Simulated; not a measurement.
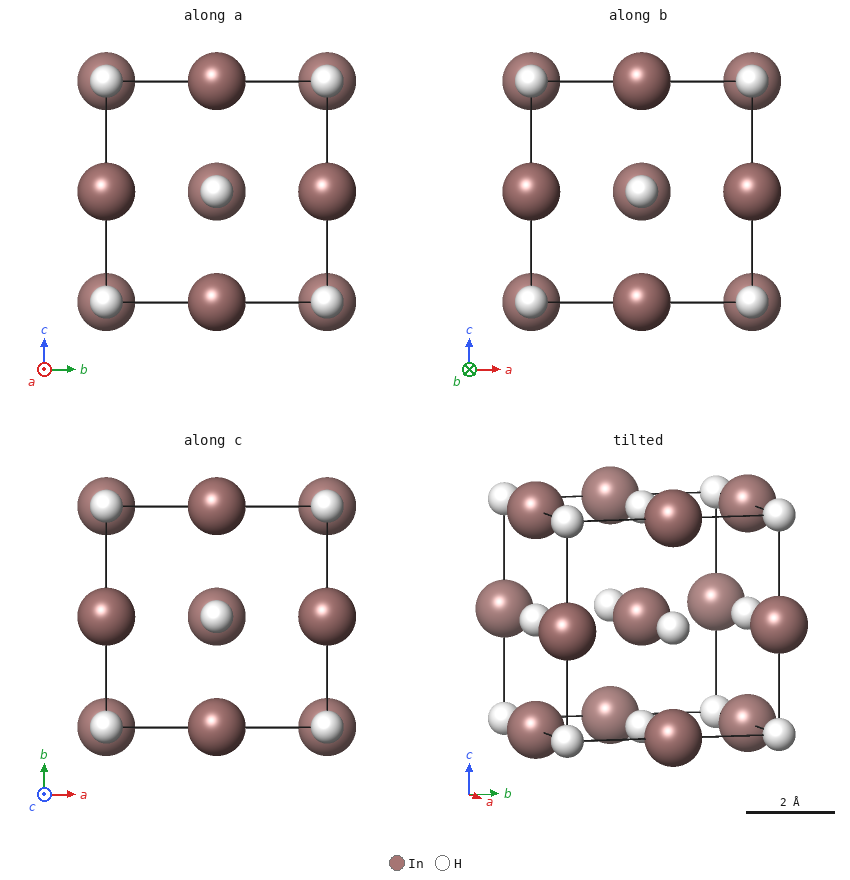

We look at a spheres-only model of the crystal along the a axis, along the b axis, along the c axis and slightly off an axis. Lines trace the edges of the conventional unit cell.

Lattice parameters: a = 5.031 Å, b = 5.031 Å, c = 5.031 Å, α = 90.00°, β = 90.00°, γ = 90.00°. Put a along x and b in the xy plane.

Q: Express the structure as a POSCAR file.

A:
```
In H
1.0
     5.031    0.000    0.000
     0.000    5.031    0.000
     0.000    0.000    5.031
In H
4 4
Direct
  0.5000 0.0000 0.0000
  0.5000 0.5000 0.5000
  0.0000 0.0000 0.5000
  0.0000 0.5000 0.0000
  0.0000 0.0000 0.0000
  0.0000 0.5000 0.5000
  0.5000 0.0000 0.5000
  0.5000 0.5000 0.0000
```

Origin of the cell: a structure type filled with these elements by a generator (whether the compound takes this form wasn't checked). Earlier steps of the study may have refined or changed the cell and positions. A calculation with the program used it as input.

The PBE single point behind this (2 atoms in its input) took 18 s (wall time) on one thread of Arm Neoverse V2, with a peak memory of 0.37 GiB. The host was shared, and the program was a development build.
